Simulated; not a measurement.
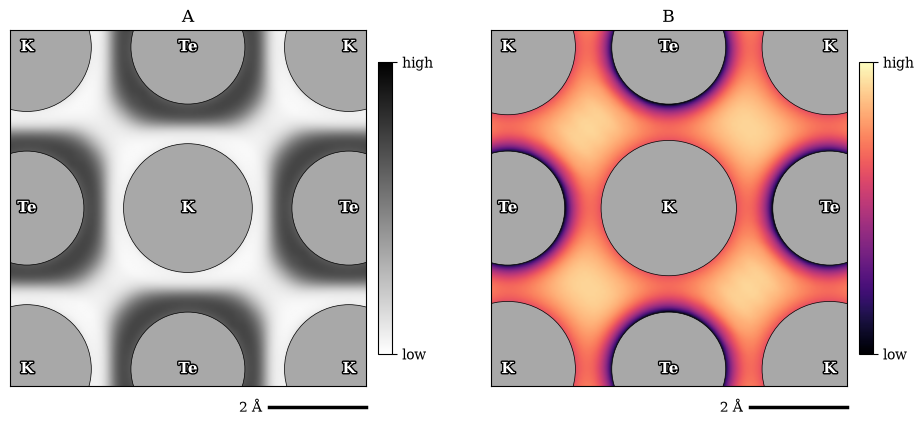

KTe: 2 fields on the (100) plane of the conventional cell, with unlabelled colour scales. Grey discs cover the atomic cores.

Space group Fm-3m; built by placing these elements on a known structure type; computed pressure about 2 GPa in this cell; computed without spin polarisation.

Theory: DFT, PAW plane waves, PBEsol.

Question: Match the panels to the quantities (electron localisation function and electrostatic potential energy of an electron).

Answer: Panel A: electron localisation function. Panel B: electrostatic potential energy of an electron (low next to the atoms, rising into the space between them). From the grid: K–Te (3.33 Å): the ELF peaks at about 0.70 in the valence shell of Te, 1.3 Å from its nucleus, and drops to about 0.05 between the two atoms: no localised pair shows between them.

Cost: the run behind this (2 atoms in its input) needed 10 s (wall time) on one thread (processor not recorded). The program was a development build.
